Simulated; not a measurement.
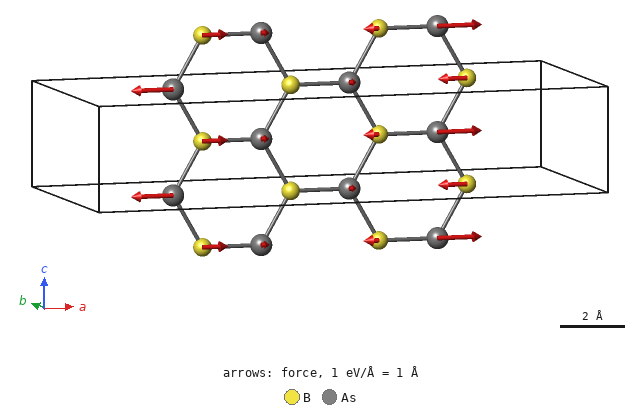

Starting geometry of a wire of composition BAs with the computed forces as red arrows. Style: ball-and-stick. Shown: the cell of the calculation, with the vacuum cut short, slightly off an axis.

Case: zigzag ribbon, 4 formula units a period.

Theory: DFT PBE, scalar-relativistic, plane waves, PAW. (plane-wave cutoff 420 eV; k-point mesh 1 × 1 × 16; occupations gaussian; smearing width 0.05 eV; no spin polarisation; cell relaxed at fixed a, b, alpha, beta, gamma; force threshold 0.02 eV/Å; at most 45 steps)

### What follows when this structure is relaxed?

It isn't relaxed: the largest force vector, on an As atom, is 1.48 eV/Å. The final displacements follow the starting forces only in part (cosine between the two patterns 0.75). An As atom moves most relative to the layer's centre: 0.14 Å. Largest moves by element: As 0.14 Å, B 0.04 Å. Along the periodic axis the drawn cell goes c 3.384 → 3.372 Å (−0.4 %). Near-neighbour distances that change, for instance: As–B 1.954 → 2.015 Å, As–B 1.954 → 1.896 Å, As–B 1.954 → 1.972 Å, As–B 1.954 → 1.946 Å. Among the angles between lasting bonds that change: As–B–As 120.0° → 113.6°, B–As–B 120.0° → 113.6°, As–B–As 120.0° → 125.6°. Over 3 accepted moves (4 points after the start) the energy falls by 0.169 eV per cell of the calculation. The largest force component goes from 1.5 to 0.018 eV/Å. At 1 point the geometry stayed and the basis and grid were re-selected for the new cell (energy shift of 0.2 meV per cell of the calculation at most each time).

Time and hardware: the PBE cell relaxation behind this (8 atoms in its input) took 53 s of wall time on 4 threads of Arm Neoverse V1, with a peak memory of 1 GiB. The command was `dft run input.yaml --threads 4 --pin off --max-ram 9216MiB --backend cpu --events-out ev --progress --plain --runs-dir out`. The host was shared, so the time is rough. The program was a development build.
